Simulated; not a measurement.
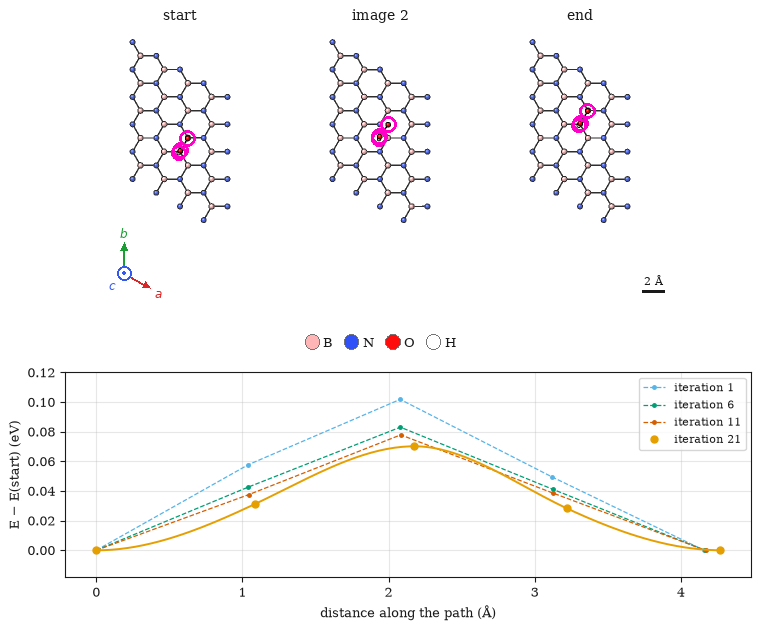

A search for the minimum-energy path of OOH on hBN monolayer (35 atoms in the cell) by the nudged elastic band. Images are numbered from 0 (start) to 4 (end). The plot follows the band through its iterations. A ball-and-stick model of the simulation cell, with the vacuum cut short (origin moved), seen along the c axis. The atoms that move most are ringed. Bonds to atoms that aren't drawn are left out.

Computed with DFT PBE-D3(BJ), scalar-relativistic, plane waves, PAW. Settings: plane-wave cutoff 420 eV; k-point mesh 1 × 1 × 1; Gaussian smearing 0.05 eV; spin collinear; 3 movable images; climbing image; force threshold 0.05 eV/Å; iteration limit 80; optimiser L-BFGS; starting path by straight interpolation.

**Judge this run.**

The run is converged, with reservations. The band converged in 21 iterations. The climbing image converged on the top of the path. A check of its curvatures didn't confirm a first-order saddle. The first iteration put the highest image at 0.102 eV. The two ends have the same energy, and the highest point, image 2, lies 0.070 eV above the start.

The run took 12 min on 2 threads of Intel(R) Xeon(R) Platinum 8559C (Emerald Rapids), on a shared host, peak memory 2.3 GiB.
